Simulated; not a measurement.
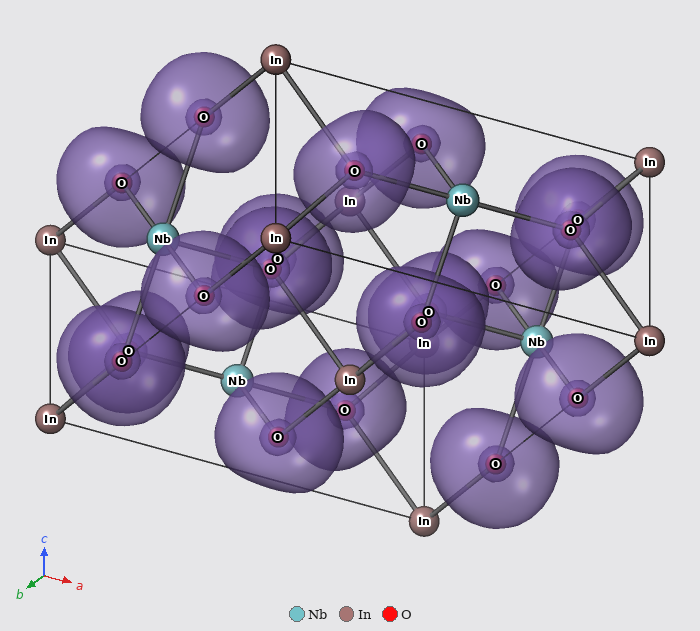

NbInO$_{4}$. Isosurface of the ELF at 0.6 (purple), seen at an oblique angle. Core shells and regions of very low density are left out. Sticks mark near contacts.

Space group Cmmm; a structure from a database of computed crystals, not necessarily the ambient phase; started from the AlSbO4-65 prototype, which need not be the ambient phase.

Computed with DFT, r2SCAN+rVV10, plane waves, PAW.

Where are the electrons localised?

At this value the surface marks out eight regions wrapped around O (the valence shell of each), counted in one cell of 12 atoms. Regions shared between cells count once. Along the contacts the grid gives the following. Nb–O (1.95 Å): the ELF peaks at about 0.80 in the valence shell of O, 0.6 Å from its nucleus, and drops to about 0.25 between the two atoms; no shared electron pair shows on this line. In–O (2.12 Å): the ELF peaks at about 0.80 in the valence shell of O, 0.6 Å from its nucleus, and is about 0.15 at the midpoint (no shared electron pair shows on this line).

The r2SCAN+rVV10 single point behind this (6 atoms in its input) needed 39 s of wall time on 2 threads of AMD EPYC (Zen 3), with a peak memory of 0.7 GiB. The host was shared, so the time is rough. The program was a development build.
